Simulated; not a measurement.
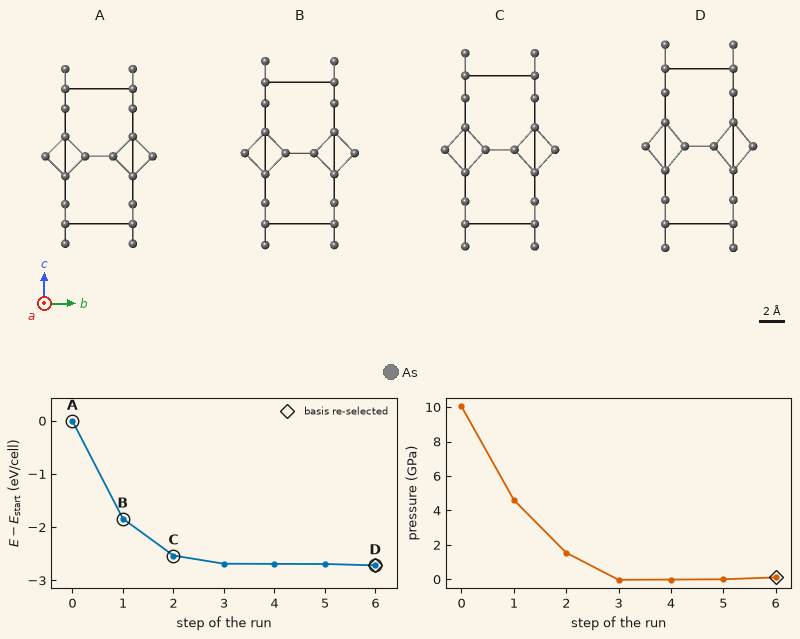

Frames of a relaxation of solid As (a generated structure, set up in P4_2/mmc) (coarse preliminary run), marked on the history of the run. A ball-and-stick model of the cell of the calculation, seen along the a axis.

Level of theory: DFT PBE, scalar-relativistic, plane waves, PAW. Settings: plane-wave cutoff 420 eV; k-point mesh 4 × 4 × 2; occupations gaussian; smearing width 0.1 eV; no spin polarisation; cell and atoms relaxed; force threshold 0.04 eV/Å; at most 70 steps.

### What happens along the run?

The largest moves relative to the cell, 0.10 Å, are those of As atoms. The drawn cell changes as follows: a = b 5.515 → 5.567 Å (+0.9 %), c 11.031 → 12.680 Å (+15.0 %); the volume changes by +17.1 %. Some distances before and after: As–As 3.232 → 3.920 Å, As–As 2.286 → 2.528 Å, As–As 2.283 → 2.420 Å, As–As 2.283 → 2.372 Å. Bond angles that change, for instance: As–As–As 90.0° → 101.6°, As–As–As 90.0° → 78.4°, As–As–As 135.0° → 129.2°. The space group stays P4_2/mmc (No. 131). After 5 accepted moves (6 points after the start) the energy has fallen by 2.716 eV per cell of the calculation. The largest force component goes from 1.5 to 0.032 eV/Å. Pressure: 10.04 GPa at the start and 0.11 GPa at the end. The SCF was repeated once at an unchanged geometry on a basis and grid sized afresh for the cell, which shifted the energy by 25.4 meV per cell of the calculation at most. The run took 2 min on 1 thread of Arm Neoverse V1, on a shared host, peak memory 0.65 GiB. Energy changes below include the shifts from bases selected anew. From step 0 to 1: As atoms move most (0.03 Å), volume +9.8 %, energy −1.838 eV per cell of the calculation. From step 1 to 2: As atoms move most (0.04 Å), volume +5.9 %, energy −0.693 eV per cell of the calculation. From step 2 to 6: As atoms move most (0.03 Å), volume +0.7 %, energy −0.185 eV per cell of the calculation.
